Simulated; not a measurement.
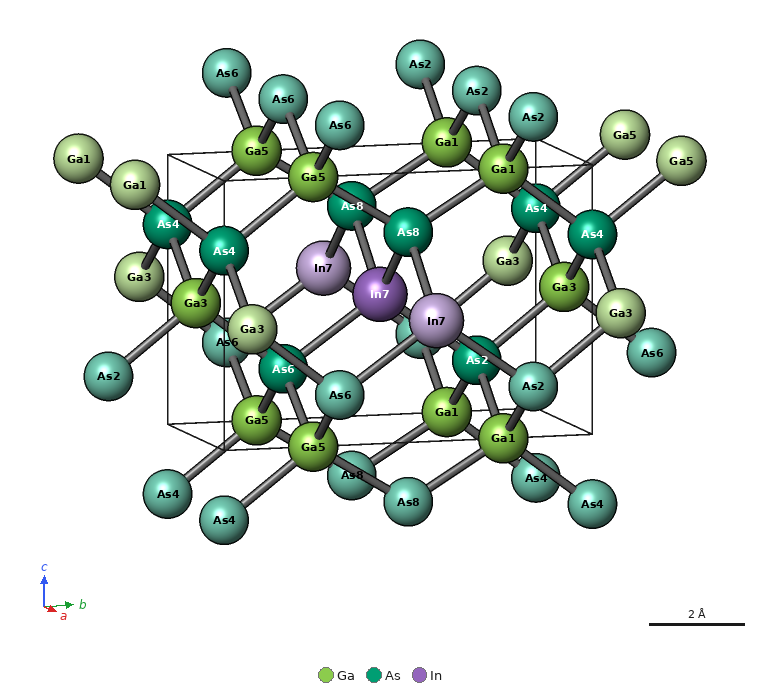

Fig. 1: The structure (ball-and-stick view of the cell of the calculation, seen slightly off an axis; neighbours outside the cell are drawn fainter; atoms are numbered from 1 in the order of the input). An atom can appear more than once, as a periodic image.

## What a change does: band-structure calculation on InGa3As4

System: InGa3As4 (Pmm2, 8 atoms in the cell).
Method of run 1: DFT, PBE, plane waves, PAW, no spin polarisation.

The structure was built on a prototype by a generator; it need not be a known phase. The geometry comes from this level: r2SCAN. Text and figures count atoms from 1; the logs count them from 0 in places.

Input, run 1:
```yaml
crystal:
  lattice:
    - [4.0802416856, 0.0, 0.0]
    - [0.0, 8.1749279954, 0.0]
    - [0.0, 0.0, 5.77942512]
  atoms:
    - { symbol: Ga, position: [0.0, 0.7582199642, -0.0001614312] }
    - { symbol: As, position: [0.5, 0.7627617284, 0.2403125225] }
    - { symbol: Ga, position: [0.5, 0.0, 0.4980438961] }
    - { symbol: As, position: [0.0, 0.0, 0.7413020086] }
    - { symbol: Ga, position: [0.0, 0.2417800358, -0.0001614312] }
    - { symbol: As, position: [0.5, 0.2372382716, 0.2403125225] }
    - { symbol: In, position: [0.5, 0.5, 0.5004152507] }
    - { symbol: As, position: [0.0, 0.5, 0.7799366619] }
kpoints:
  mp_grid: { grid: [6, 4, 4] }
  band_path:
    path:
      - [0.0, 0.0, 0.0]
      - [0.5, 0.0, 0.0]
      - [0.5, 0.5, 0.0]
      - [0.0, 0.5, 0.0]
      - [0.0, 0.0, 0.5]
      - [0.5, 0.0, 0.5]
      - [0.5, 0.5, 0.5]
      - [0.0, 0.5, 0.5]
    npoints: 1
hamiltonian:
  xc: pbe
scf:
  occupations: { method: fermi_dirac, width: 0.02 }
  n_extra_bands: 6
output:
  forces: true
  stress: true
  eigenvalues: true
```

Launched with:
```bash
dft run input.yaml --threads 2 --pin off --max-ram 3686MiB --backend cpu --events-out ev --progress --plain --runs-dir out
```

Hardware: 2 threads of Arm Neoverse N1, 24 GiB of memory available, shared host.

Output, shortened to warnings, some set-up lines, iterations and results (run 1):
```
Basis set: ecut = 420 eV, 3753 PW (Γ), exchange–correlation on 60×120×80 points (8 copies of the dense FFT grid, shifted against one another)
Symmetry: 4 space group operations
k-points: 36 of 96 (time reversal used)
Initial density: superposition of atomic densities (neutral atoms: chi_scale 0, normalization atom), corrected by the library's trained network
[...]
SCF iter   1: F=—  HF=-36373.873220 eV  |F-HF|=—  |Δ(HF+E_count)|=         —  Δρ=1.82e-3  dr2=1.21e-2  ethr=1.77e-3  ⟨swp⟩=6.2  Hψ=8353  notcnv=0
SCF iter   2: F=—  HF=-36373.866115 eV  |F-HF|=—  |Δ(HF+E_count)|=   7.10e-3  Δρ=9.99e-4  dr2=2.96e-3  ethr=1.08e-5  ⟨swp⟩=2.0  Hψ=4152  notcnv=0  defer=61
SCF iter   3: F=—  HF=-36373.865813 eV  |F-HF|=—  |Δ(HF+E_count)|=   3.02e-4  Δρ=4.95e-4  dr2=5.72e-4  ethr=2.65e-6  ⟨swp⟩=2.0  Hψ=3561  notcnv=0  defer=61
SCF iter   4: F=—  HF=-36373.865657 eV  |F-HF|=—  |Δ(HF+E_count)|=   1.56e-4  Δρ=1.99e-4  dr2=1.12e-4  ethr=5.11e-7  ⟨swp⟩=2.0  Hψ=3467  notcnv=0  defer=61
SCF iter   5: F=—  HF=-36373.865727 eV  |F-HF|=—  |Δ(HF+E_count)|=   6.96e-5  Δρ=6.89e-5  dr2=1.70e-5  ethr=1.00e-7  ⟨swp⟩=3.0  Hψ=4209  notcnv=0  defer=61
SCF iter   6: F=—  HF=-36373.865728 eV  |F-HF|=—  |Δ(HF+E_count)|=   1.70e-6  Δρ=2.61e-5  dr2=1.40e-6  ethr=1.52e-8  ⟨swp⟩=2.0  Hψ=3642  notcnv=0  defer=61
SCF iter   7: F=—  HF=-36373.865730 eV  |F-HF|=—  |Δ(HF+E_count)|=   1.39e-6  Δρ=1.10e-5  dr2=1.75e-7  ethr=1.25e-9  ⟨swp⟩=2.0  Hψ=4188  notcnv=0  defer=61
SCF iter   8: F=-36373.865730 eV  HF=-36373.865730 eV  |F-HF|=2.71e-9  |Δ(HF+E_count)|=   3.52e-7  Δρ=2.60e-6  dr2=1.11e-8  ethr=8.93e-11  ⟨swp⟩=8.1  Hψ=10202  notcnv=0
SCF 1 converged in 8 iterations: F = -36373.865730 eV  dr2 = 1.11e-8
NSCF: frozen V_eff on 8 k-points
SCF converged after 8 iterations
Free energy (F): -36373.865730 eV
Harris-Foulkes:  -36373.865730 eV  (|F-HF|=2.71e-9)
Internal energy: -36373.865482 eV  (E = F + TS)
E sigma→0 (E₀):  -36373.865606 eV
Entropy (-TS):   -0.000248 eV (-0.031 meV/atom)
Fermi energy:    8.063740 eV
--- Per-component energies (eV) ---
  E_band       = -1261.774269
  E_kinetic    = 1004.165989
  E_local      = -15162.276648  (includes V_loc(G=0)·N_el)
  E_nonlocal   = -1040.488158
  E_hartree    = 7569.462740
  E_xc         = -739.378868
  E_vxc        = -590.349092  (∫ρ·V_xc dr)
  E_paw        = -17463.950068  (= ΣΔE_a)
  E_vpaw       = -611.741263  (= ΣTr[D̂ρ^β])
  E_aug_tail   = -0.000329  (compensation charges beyond the density's cutoff)
  E_ewald      = -10541.400140
  E_smearing   = -0.000248  (= −TS)
  E_closure    = -0.000000  (closes the sum)
  Σ components = -36373.865730   (vs F -36373.865730, Δ=0.00e0)
--- Forces (eV/Å), atoms counted from 1 ---
  atom   1  Ga    -0.00000000     0.00859761    -0.00306906
  atom   2  As    -0.00000000    -0.02309409    -0.00446912
  atom   3  Ga     0.00000000     0.00000000     0.03719349
  atom   4  As    -0.00000000     0.00000000    -0.00772223
  atom   5  Ga    -0.00000000    -0.00859761    -0.00306906
  atom   6  As    -0.00000000     0.02309409    -0.00446912
  atom   7  In    -0.00000000     0.00000000    -0.02301523
  atom   8  As     0.00000000     0.00000000     0.00862069
  max |Σ_I F_I| component: 3.62e-7 eV/Å
--- Stress (GPa, compression-positive) ---
        2.536185      -0.000000       0.000000
       -0.000000       2.522989      -0.000000
        0.000000      -0.000000       2.496051
  P = ⅓ Tr σ = 2.5184 GPa (25.184 kbar)
```

Run 2 used a changed input.

The two runs side by side:

```csv
quantity,run 1,run 2
outcome,converged,converged
free energy per atom (eV),−4546.7332,−4555.5395
gap on the mesh (eV),0.11,0.57
pressure (GPa),2.52,−0.02
largest force (eV/Å),0.037,0.004
SCF iterations,8,8
irreducible k-points,36,36
plane waves at Γ,3753,4899
wall time (shared host),55 s,95 s
```

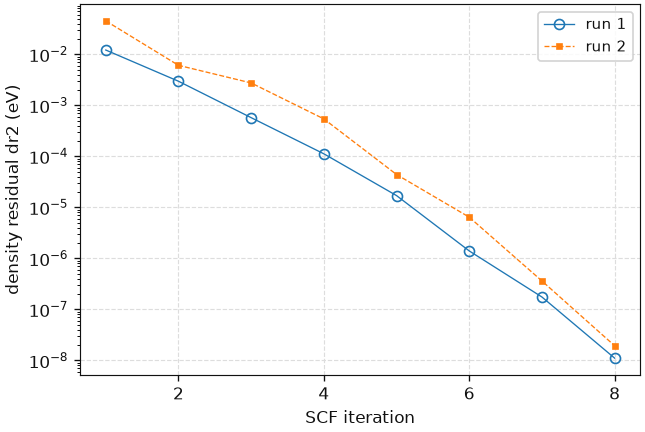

Fig. 2: Convergence of the two runs: density residual dr2 against the SCF iteration. Run 1 takes 8 iterations in all, and run 2 takes 8.

What was changed in the input?

The change (lines with − go, lines with + come):
```diff
-  xc: pbe
+  xc: r2scan
```

The total energies belong to different methods, so their difference says nothing on which is more stable or more accurate. The gap on the mesh goes from 0.11 to 0.57 eV. The pressure goes from 2.52 to −0.02 GPa. The largest force goes from 0.037 to 0.004 eV/Å. The functional changes from PBE to r2SCAN. The number of SCF iterations is the same. The default cutoff goes from 420 to 500 eV with the change. The plane waves at Γ go from 3753 to 4899. On the same kind of shared host run 2 took about 1.7 times as long.

Output, shortened to warnings, some set-up lines, iterations and results (run 2):
```
Basis set: ecut = 500 eV, 4899 PW (Γ), exchange–correlation on 120×240×180 points (64 copies of the dense FFT grid, shifted against one another)
Symmetry: 4 space group operations
k-points: 36 of 96 (time reversal used)
Initial density: superposition of atomic densities (neutral atoms: chi_scale 0, normalization atom), corrected by the library's trained network
[...]
SCF iter   1: F=—  HF=-36444.284193 eV  |F-HF|=—  |Δ(HF+E_count)|=         —  Δρ=7.58e-3  dr2=4.51e-2  dr2_τ=2.11e-2  ethr=1.77e-3  ⟨swp⟩=6.1  Hψ=8480  notcnv=0
SCF iter   2: F=—  HF=-36444.316202 eV  |F-HF|=—  |Δ(HF+E_count)|=   3.20e-2  Δρ=2.21e-3  dr2=6.07e-3  dr2_τ=1.87e-4  ethr=4.03e-5  ⟨swp⟩=3.0  Hψ=5024  notcnv=0  defer=62
SCF iter   3: F=—  HF=-36444.315847 eV  |F-HF|=—  |Δ(HF+E_count)|=   3.55e-4  Δρ=1.67e-3  dr2=2.74e-3  dr2_τ=2.83e-5  ethr=5.42e-6  ⟨swp⟩=2.0  Hψ=3619  notcnv=0  defer=62
SCF iter   4: F=—  HF=-36444.316257 eV  |F-HF|=—  |Δ(HF+E_count)|=   4.10e-4  Δρ=6.51e-4  dr2=5.41e-4  dr2_τ=5.22e-6  ethr=2.45e-6  ⟨swp⟩=2.0  Hψ=4186  notcnv=0  defer=62
SCF iter   5: F=—  HF=-36444.316224 eV  |F-HF|=—  |Δ(HF+E_count)|=   3.38e-5  Δρ=1.60e-4  dr2=4.40e-5  dr2_τ=6.22e-7  ethr=4.83e-7  ⟨swp⟩=2.0  Hψ=4186  notcnv=0  defer=62
SCF iter   6: F=—  HF=-36444.316216 eV  |F-HF|=—  |Δ(HF+E_count)|=   7.42e-6  Δρ=4.57e-5  dr2=6.42e-6  dr2_τ=6.68e-8  ethr=3.93e-8  ⟨swp⟩=2.0  Hψ=2925  notcnv=0  defer=62
SCF iter   7: F=—  HF=-36444.316220 eV  |F-HF|=—  |Δ(HF+E_count)|=   3.36e-6  Δρ=1.09e-5  dr2=3.61e-7  dr2_τ=3.40e-9  ethr=5.73e-9  ⟨swp⟩=3.0  Hψ=4151  notcnv=0  defer=62
SCF iter   8: F=-36444.316220 eV  HF=-36444.316220 eV  |F-HF|=4.29e-9  |Δ(HF+E_count)|=   2.43e-8  Δρ=3.08e-6  dr2=1.94e-8  dr2_τ=2.69e-10  ethr=8.93e-11  ⟨swp⟩=8.9  Hψ=10184 …
SCF 1 converged in 8 iterations: F = -36444.316220 eV  dr2 = 1.94e-8
NSCF: frozen V_eff on 8 k-points
SCF converged after 8 iterations
Free energy (F): -36444.316220 eV
Harris-Foulkes:  -36444.316220 eV  (|F-HF|=4.29e-9)
Internal energy: -36444.316220 eV  (E = F + TS)
E sigma→0 (E₀):  -36444.316220 eV
Fermi energy:    8.056722 eV
--- Per-component energies (eV) ---
  E_band       = -1337.920050
  E_kinetic    = 1001.179682
  E_local      = -15176.951105  (includes V_loc(G=0)·N_el)
  E_nonlocal   = -1030.489244
  E_hartree    = 7583.889283
  E_xc         = -684.153498
  E_vxc        = -621.656158  (∫ρ·V_xc dr)
  E_paw        = -17589.567772  (= ΣΔE_a)
  E_vpaw       = -712.060899  (= ΣTr[D̂ρ^β])
  E_aug_tail   = -0.000131  (compensation charges beyond the density's cutoff)
  E_vtau       = 34.278856  (kinetic-family band-sum trace: ∫τ·v_τ [+ j·A + Jᵃ·Aᵃ] dr)
  E_ewald      = -10541.400140
  E_core_change = -6.823295  (= ΣΔE_core)
  E_smearing   = -0.000000  (= −TS)
  E_closure    = -0.000000  (closes the sum)
  Σ components = -36444.316220   (vs F -36444.316220, Δ=0.00e0)
--- Forces (eV/Å), atoms counted from 1 ---
  atom   1  Ga     0.00000000    -0.00118275    -0.00094909
  atom   2  As    -0.00000000    -0.00078129    -0.00169613
  atom   3  Ga     0.00000000     0.00000000     0.00049141
  atom   4  As     0.00000000     0.00000000     0.00405579
  atom   5  Ga     0.00000000     0.00118275    -0.00094909
  atom   6  As    -0.00000000     0.00078129    -0.00169613
  atom   7  In    -0.00000000     0.00000000    -0.00018741
  atom   8  As     0.00000000     0.00000000     0.00093269
  max |Σ_I F_I| component: 2.05e-6 eV/Å
--- Stress (GPa, compression-positive) ---
       -0.015363      -0.000000      -0.000000
       -0.000000      -0.017165      -0.000000
       -0.000000      -0.000000      -0.016228
  P = ⅓ Tr σ = -0.0163 GPa (-0.163 kbar)
```
